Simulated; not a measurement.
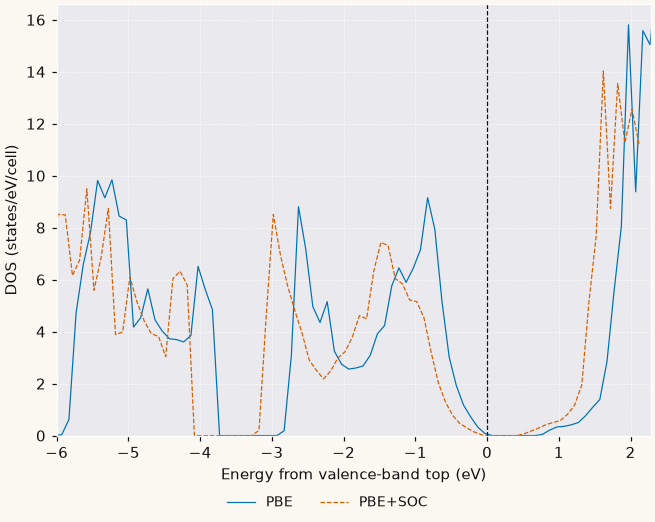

Total densities of states of ThTeO, space group P4/nmm, 6 atoms in the cell, PbFCl type, by two methods on the same cell. Each is counted from its own valence-band top.

**How do the methods compare?**

PBE gives a gap of 0.74 eV and PBE+SOC gives a gap of 0.44 eV. In the window shown, the tallest filled peak lies at −5.2 eV in PBE and −5.6 eV in PBE+SOC.

Settings. PBE: DFT PBE, scalar-relativistic, plane waves, PAW, no spin polarisation, 8×8×4 k mesh, 420 eV cutoff, Gaussian smearing of 0.05 eV. PBE+SOC: DFT PBE, spin-orbit coupling, plane waves, PAW, 8×8×4 k mesh, 420 eV cutoff.

Of two timed runs behind this (inputs of 6 atoms), the shorter needed 28 s of wall time and the longer 56 s, on 4 threads of Arm Neoverse V2. The hosts were shared with other jobs. The program was a development build.
